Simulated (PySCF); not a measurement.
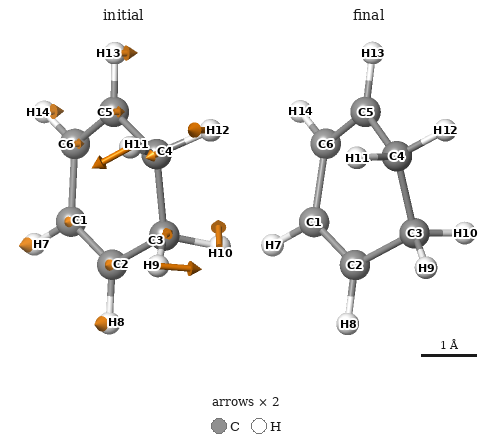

The structure of C₆H₈ before (left) and after (right) a relaxation, at one scale. The orange arrows give the displacements, magnified 2 times.

The picture is a ball-and-stick view, seen from a free direction.

The start comes from MMFF94s.

Theory: PBE0-D3(BJ)/def2-SVP geometry optimisation, gas phase (PySCF 2.14.0, density-fitted response routines). 

Summarise the run.

The largest moves after the best rigid fit, 0.44 Å, are those of H9 and H12. By element the largest moves are H 0.44 Å, C 0.13 Å. Near-neighbour distances that change, for instance: C1–C6 1.441 → 1.463 Å, C3–C4 1.541 → 1.527 Å, C3–H10 1.097 → 1.109 Å, C1–H7 1.086 → 1.093 Å. Among the angles between lasting bonds that change: C2–C3–C4 115.1° → 111.9°, C4–C5–C6 122.5° → 120.2°. Among other motions, torsion angles change about C3–C4 by about 30°. Over 9 geometry steps the energy falls by 2.28 kcal/mol. The largest force component goes from 0.45 to 0.013 eV/Å. The run took of the order of 50 core-seconds on a shared host.
